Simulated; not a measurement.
# The I–V curve of a Re/LiH/Ir junction, part 3 of 5

Aim: the current through Re/LiH/Ir at finite bias, with the potential solved under that bias. The lower electrode is Re hcp(0001), the upper one Ir fcc(111); the barrier is LiH rock salt(111) (Li and Li faces). In the first transport cell, after relaxation, the nearest pair of electrode and barrier is Re–Li at 2.96 Å, at a slant, at the lower face and Ir–Li at 2.76 Å, at a slant, at the upper one. All share a net of side 2.77 Å, which strains the lower electrode by +0.0 %, the upper one by +1.2 % and the barrier by -2.3 %, against typed lattice constants near PBE's. The first steps treat the bulk electrodes alone.

PBE DFT, plane waves, PAW files (the session's first sound run).

So far: Starting point; Layer spacing of the electrode, 2 atoms, electrode Re hcp(0001); The strained electrode, 3 atoms, electrode Ir fcc(111).

## Step 4: Relaxing the interfaces

System of this step: Re/LiH/Ir. The cell holds 17 atoms: 4 Re, 5 Li, 4 H and 4 Ir. Cell: a = 2.770 Å, b = 2.770 Å, c = 43.348 Å, α = 90.0°, β = 90.0°, γ = 120.0°. Vacuum lies along c.

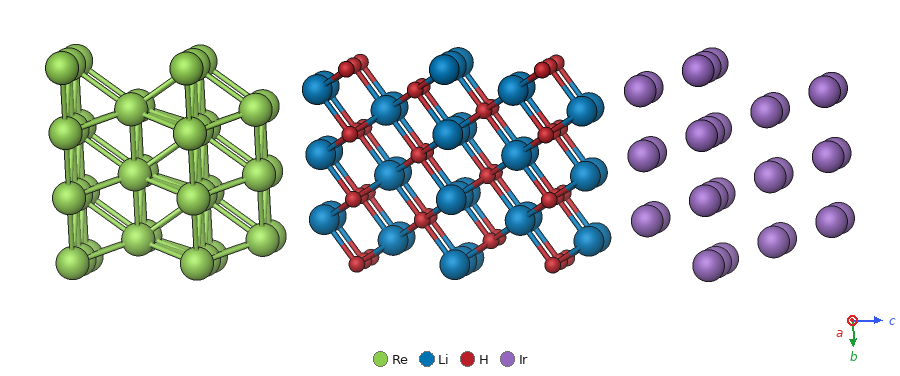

The cell of this step (rhenium green, lithium blue, hydrogen red, iridium purple). 2×3×1 cells are drawn. Some periodic images of atoms are drawn too.

Tunnelling depends exponentially on distance, so the interfaces are relaxed first. A short slab in vacuum serves: only the barrier and the layers next to it are taken over, and later cells can add or drop layers in the barrier's middle. The dipole correction removes the field that unlike faces would set up across the vacuum.

input.yaml reads:

```yaml
crystal:
  lattice:
    - [2.77, 0.0, 0.0]
    - [-1.385, 2.3988903685, 0.0]
    - [0.0, 0.0, 43.3477991297]
  atoms:
    - { symbol: Re, position: [0.0, 0.0, 0.1845537758] }
    - { symbol: Re, position: [0.33333333, 0.66666667, 0.236228833] }
    - { symbol: Re, position: [0.0, 0.0, 0.2879038902] }
    - { symbol: Re, position: [0.33333333, 0.66666667, 0.3395789474] }
    - { symbol: Li, position: [0.66666667, 0.33333333, 0.3937202374] }
    - { symbol: H, position: [0.0, 0.0, 0.4208566776] }
    - { symbol: Li, position: [0.33333333, 0.66666667, 0.4479931177] }
    - { symbol: H, position: [0.66666667, 0.33333333, 0.4751295579] }
    - { symbol: Li, position: [0.0, 0.0, 0.5022659981] }
    - { symbol: H, position: [0.33333333, 0.66666667, 0.5294024382] }
    - { symbol: Li, position: [0.66666667, 0.33333333, 0.5565388784] }
    - { symbol: H, position: [0.0, 0.0, 0.5836753186] }
    - { symbol: Li, position: [0.33333333, 0.66666667, 0.6108117587] }
    - { symbol: Ir, position: [0.66666667, 0.33333333, 0.6621373646] }
    - { symbol: Ir, position: [0.0, 0.0, 0.7132403178] }
    - { symbol: Ir, position: [0.33333333, 0.66666667, 0.764343271] }
    - { symbol: Ir, position: [0.66666667, 0.33333333, 0.8154462242] }
kpoints:
  mp_grid: { grid: [12, 12, 1] }
scf:
  occupations: { method: fermi_dirac, width: 0.1 }
  max_iter: 150
hamiltonian:
  xc: pbe
efield:
  axis: 3
  dipole_correction: true
relax:
  f_tol: 0.04
  max_steps: 60
output:
  forces: true
```

Launch:

```sh
$ dft run input.yaml --threads 4 --pin off --max-ram 16384MiB --backend cpu --events-out ev --progress --plain --runs-dir out
```

Numbers of over 12 decimals in the logs are rounded to 6 here.

What it wrote:

```text
[...]
Crystal: 17 atoms, lattice volume = 288.043 Å³
Basis set: ecut = 420 eV, 5665 PW (Γ), exchange–correlation on 40×40×600 points (8 copies of the dense FFT grid, shifted against one another)
Bands: 91, of which v1, the nominal top of the filled ones, is band 74 counted from 1 (73 counted from 0)
Symmetry: 6 space group operations
[...]
k-points: 19 of 144 (time reversal used)
[...]
SCF iter   1: F=—  HF=-92301.630932 eV  |F-HF|=—  |Δ(HF+E_count)|=         —  Δρ=2.00e-2  dr2=9.31e1  ethr=1.77e-3  p=-0.021 e·Å  D=-1.34e-2 V/Å  ΔV_dip=0.58 eV  dr2_dipole=9.37e1  V_vac-E_F(+/−)=5.53/4.95 eV  ⟨swp⟩=8.2  Hψ=7310  notcnv=0  defer=2
efield: sawtooth ramp at fractional position 0.9500 (placed from the atoms, in the widest stretch of the axis that holds none; the zero of the levels goes with the place), width 0.1000; the density the first Hamiltonian is built on has a dipole p = -0.021 e·Å; the dipole correction subtracts the counter field D = -1.34e-2 V/Å, which shifts the + side's vacuum level by +0.58 eV against the − side's; the planar-averaged density in the ramp window peaks in size at 1.1e-4 e/Å³
[...]
SCF iter   2: F=—  HF=-92301.215907 eV  |F-HF|=—  |Δ(HF+E_count)|=   4.15e-1  Δρ=6.08e-3  dr2=1.39e0  ethr=1.77e-3  p=-0.017 e·Å  D=-1.09e-2 V/Å  ΔV_dip=0.47 eV  dr2_dipole=3.42e-1  V_vac-E_F(+/−)=5.41/4.94 eV  ⟨swp⟩=2.0  Hψ=2240  notcnv=0  defer=24
[...]
SCF iter   7: F=-92301.171467 eV  HF=-92301.171469 eV  |F-HF|=2.90e-6  |Δ(HF+E_count)|=   6.50e-6  Δρ=2.19e-5  dr2=4.45e-6  ethr=2.72e-8  p=-0.017 e·Å  D=-1.05e-2 V/Å  ΔV_dip=0.46 eV  dr2_dipole=1.81e-7  V_vac-E_F(+/−)=5.48/5.03 eV  ⟨swp⟩=4.2  Hψ=5240  notcnv=0
SCF 1 converged in 7 iterations: F = -92301.171467 eV  dr2 = 4.45e-6
[...]
relax step   1: F+E_penalty+E_count = -92301.17146653 eV  Δ(F+E_penalty+E_count) = +0.000e0 eV  max|allowed force component| = 1.645e0 eV/Å  Δτ_max = 0.0000 Å  (7 SCF iters, dr2 threshold 4.00e-5 eV, accepted)
[...]
SCF iter   1: F=—  HF=-92301.444939 eV  |F-HF|=—  |Δ(HF+E_count)|=         —  Δρ=1.54e-2  dr2=1.52e1  ethr=3.10e-3  p=-0.017 e·Å  D=-1.05e-2 V/Å  ΔV_dip=0.46 eV  dr2_dipole=1.63e1  V_vac-E_F(+/−)=5.49/5.03 eV  ⟨swp⟩=5.1  Hψ=4675  notcnv=0  defer=10
efield: sawtooth ramp at fractional position 0.9500 (handed on by an earlier solve), width 0.1000; the density the first Hamiltonian is built on has a dipole p = -0.017 e·Å; the dipole correction subtracts the counter field D = -1.05e-2 V/Å, which shifts the + side's vacuum level by +0.46 eV against the − side's; the planar-averaged density in the ramp window peaks in size at 7.1e-6 e/Å³
[...]
SCF iter   2: F=—  HF=-92301.513767 eV  |F-HF|=—  |Δ(HF+E_count)|=   6.88e-2  Δρ=1.35e-2  dr2=5.01e0  ethr=3.10e-3  p=-0.030 e·Å  D=-1.87e-2 V/Å  ΔV_dip=0.81 eV  dr2_dipole=3.53e0  V_vac-E_F(+/−)=5.35/4.54 eV  ⟨swp⟩=3.0  Hψ=3106  notcnv=0  defer=28
[...]
SCF iter   7: F=-92301.077176 eV  HF=-92301.077177 eV  |F-HF|=4.02e-7  |Δ(HF+E_count)|=   1.72e-6  Δρ=2.88e-5  dr2=3.26e-6  ethr=6.34e-8  p=-0.021 e·Å  D=-1.30e-2 V/Å  ΔV_dip=0.56 eV  dr2_dipole=1.25e-6  V_vac-E_F(+/−)=5.44/4.87 eV  ⟨swp⟩=4.0  Hψ=5173  notcnv=0
SCF 2 converged in 7 iterations: F = -92301.077176 eV  dr2 = 3.26e-6
relax step   2: F+E_penalty+E_count = -92301.07717642 eV  Δ(F+E_penalty+E_count) = +9.429e-2 eV  max|allowed force component| = 2.825e0 eV/Å  Δτ_max = 0.1983 Å  (7 SCF iters, dr2 threshold 1.00e-4 eV, rejected (line search))
[...]
SCF iter   9: F=-92301.391390 eV  HF=-92301.391390 eV  |F-HF|=1.14e-8  |Δ(HF+E_count)|=   1.69e-7  Δρ=1.71e-6  dr2=2.72e-8  ethr=6.80e-11  p=-0.021 e·Å  D=-1.31e-2 V/Å  ΔV_dip=0.57 eV  dr2_dipole=1.21e-8  V_vac-E_F(+/−)=5.47/4.90 eV  ⟨swp⟩=5.0  Hψ=5761  notcnv=0
SCF 3 converged in 9 iterations: F = -92301.391390 eV  dr2 = 2.72e-8
relax step   3: F+E_penalty+E_count = -92301.39139043 eV  Δ(F+E_penalty+E_count) = -2.199e-1 eV  max|allowed force component| = 3.555e-1 eV/Å  Δτ_max = 0.0982 Å  (9 SCF iters, accepted)
[...]
relax step   4: F+E_penalty+E_count = -92301.39775419 eV  Δ(F+E_penalty+E_count) = -6.364e-3 eV  max|allowed force component| = 6.919e-2 eV/Å  Δτ_max = 0.0613 Å  (6 SCF iters, dr2 threshold 7.90e-6 eV, accepted)
[...]
relax step   5: F+E_penalty+E_count = -92301.39886813 eV  Δ(F+E_penalty+E_count) = -1.114e-3 eV  max|allowed force component| = 4.379e-2 eV/Å  Δτ_max = 0.0278 Å  (7 SCF iters, accepted)
SCF iter   1: F=—  HF=-92301.400157 eV  |F-HF|=—  |Δ(HF+E_count)|=         —  Δρ=8.57e-4  dr2=2.62e-2  ethr=1.25e-4  p=-0.020 e·Å  D=-1.23e-2 V/Å  ΔV_dip=0.53 eV  dr2_dipole=1.83e-6  V_vac-E_F(+/−)=5.46/4.93 eV  ⟨swp⟩=2.1  Hψ=2830  notcnv=0  defer=35
[...]
SCF iter   7: F=-92301.399518 eV  HF=-92301.399518 eV  |F-HF|=3.13e-8  |Δ(HF+E_count)|=   3.32e-8  Δρ=1.55e-6  dr2=3.82e-8  ethr=6.80e-11  p=-0.020 e·Å  D=-1.24e-2 V/Å  ΔV_dip=0.54 eV  dr2_dipole=9.80e-9  V_vac-E_F(+/−)=5.46/4.93 eV  ⟨swp⟩=3.6  Hψ=6797  notcnv=0
SCF 6 converged in 7 iterations: F = -92301.399518 eV  dr2 = 3.82e-8
relax step   6: F+E_penalty+E_count = -92301.39951823 eV  Δ(F+E_penalty+E_count) = -6.501e-4 eV  max|allowed force component| = 1.386e-2 eV/Å  Δτ_max = 0.0124 Å  (7 SCF iters, accepted)
SCF converged after 7 iterations
Free energy (F): -92301.399518 eV
[...]
Internal energy: -92301.152263 eV  (E = F + TS)
E sigma→0 (E₀):  -92301.275890 eV
Entropy (-TS):   -0.247256 eV (-14.544 meV/atom)
Fermi energy:    8.948604 eV
Dipole field:    D = -0.012267 V/Å  (p = -0.019527 e·Å, saw-weighted, corrected)
Work function:   Φ+ = 5.4597 eV   Φ− = 4.9278 eV
Levels:          The Fermi level and band energies are counted from a zero that moves with the ramp; work functions are not
[...]
--- Forces (eV/Å), atoms counted from 1 ---
  atom   1  Re     0.00000000     0.00000000     0.00061764
  atom   2  Re     0.00000000     0.00000000    -0.00088690
  atom   3  Re     0.00000000    -0.00000000     0.00148715
  atom   4  Re    -0.00000000     0.00000000    -0.00186716
  atom   5  Li     0.00000000    -0.00000000    -0.00051192
  atom   6  H     -0.00000000     0.00000000    -0.00295404
  atom   7  Li     0.00000000    -0.00000000     0.00512200
  atom   8  H     -0.00000000     0.00000000    -0.00290520
  atom   9  Li     0.00000000    -0.00000000    -0.00125618
  atom  10  H     -0.00000000     0.00000000    -0.00014613
  atom  11  Li     0.00000000    -0.00000000     0.00462516
  atom  12  H      0.00000000    -0.00000000     0.00862911
  atom  13  Li    -0.00000000     0.00000000    -0.01385582
  atom  14  Ir     0.00000000    -0.00000000     0.00845597
  atom  15  Ir     0.00000000    -0.00000000    -0.00253528
  atom  16  Ir    -0.00000000     0.00000000    -0.00167131
  atom  17  Ir     0.00000000     0.00000000    -0.00033833
  max |Σ_I F_I| component: 8.76e-6 eV/Å
--- Relaxed structure (6 steps of the walk, 5 accepted, 0 SCFs on fresh bases) ---
  F+E_penalty+E_count = -92301.39951823 eV   max|allowed force component| = 1.386e-2 eV/Å
  atoms:
    - { symbol: Re, position: [3.1658035115753593e-17, 2.6827188085112136e-17, 0.186594] }
    - { symbol: Re, position: [0.333333, 0.666667, 0.235012] }
    - { symbol: Re, position: [3.127801172696876e-17, 2.6827188085112136e-17, 0.289288] }
    - { symbol: Re, position: [0.333333, 0.666667, 0.338185] }
    - { symbol: Li, position: [0.666667, 0.333333, 0.395542] }
    - { symbol: H, position: [3.0860409161899516e-17, 2.682718808511214e-17, 0.421519] }
    - { symbol: Li, position: [0.333333, 0.666667, 0.449492] }
    - { symbol: H, position: [0.666667, 0.333333, 0.475273] }
    - { symbol: Li, position: [3.0871732582512e-17, 2.6827188085112136e-17, 0.502948] }
    - { symbol: H, position: [0.333333, 0.666667, 0.528747] }
    - { symbol: Li, position: [0.666667, 0.333333, 0.556350] }
    - { symbol: H, position: [2.9707168035229556e-17, 2.6827188085112136e-17, 0.582347] }
    - { symbol: Li, position: [0.333333, 0.666667, 0.610076] }
    - { symbol: Ir, position: [0.666667, 0.333333, 0.662052] }
    - { symbol: Ir, position: [3.027594812345179e-17, 2.6827188085112136e-17, 0.712894] }
    - { symbol: Ir, position: [0.333333, 0.666667, 0.763742] }
    - { symbol: Ir, position: [0.666667, 0.333333, 0.813767] }
```

Wall time 67 s (4 threads of Arm Neoverse V1, shared host); peak memory 1.1 GiB.

The steps of the relaxation:

```csv
step,energy less that of the first step (eV),largest force component (eV/Å)
1,0.0000,1.6454
2,0.0943,2.8252
3,-0.2199,0.3555
4,-0.2263,0.0692
5,-0.2274,0.0438
6,-0.2281,0.0139
```

Relaxation step 2 was tried and not accepted.

Forces are held to the 6 operations that the run works with; a distortion that breaks them can't arise in this run.

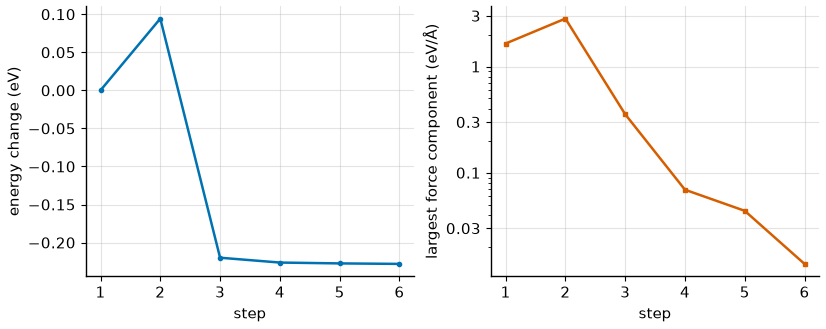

Energy and largest force along the relaxation.

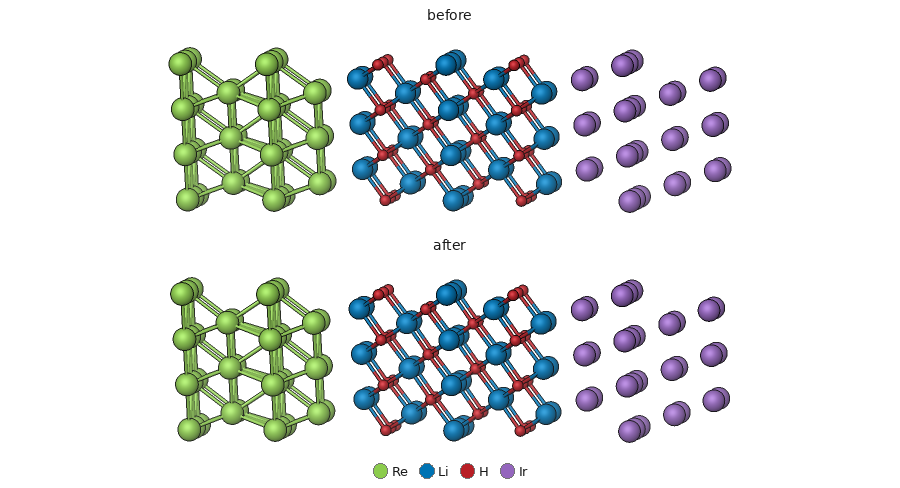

Before and after, at one scale.

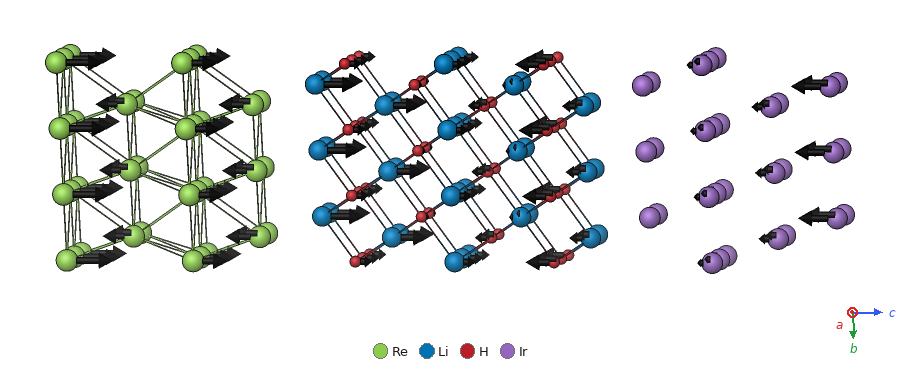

Displacements in the relaxation, exaggerated; the longest in the cell stands for 0.09 Å. 2×3×1 cells are drawn. Some periodic images of atoms are drawn too.

The atoms that moved most (Å):

```csv
atom,dx,dy,dz,length
Re1,0.000,0.000,0.088,0.088
Li5,0.000,0.000,0.079,0.079
Ir17,0.000,0.000,-0.073,0.073
Li7,0.000,0.000,0.065,0.065
Re4,0.000,0.000,-0.060,0.060
Re3,0.000,0.000,0.060,0.060
H12,0.000,0.000,-0.058,0.058
Re2,0.000,0.000,-0.053,0.053
```

This step gave:

| Item | Value |
| --- | --- |
| free energy | -92301.3995 eV |
| Fermi energy | 8.949 eV |
| work function, upper face | 5.460 eV |
| work function, lower face | 4.928 eV |
| dipole moment | -0.01953 e·Å |
| dipole field | -0.01227 V/Å |

The largest force component on a free atom ends at 0.014 eV/Å. The work functions of the outer faces are 4.93 and 5.46 eV.

[end of part 3 of 5]

[Logs are printed without paths, hosts, clocks, repeated set-up lines and the standing remarks that a program may print on its own settings, such as how far it seeks lower states.]

[Hosts, paths, dates, database ids (printed as entryN), source tags and the programs' standing remarks are cut or masked in the printed files.]
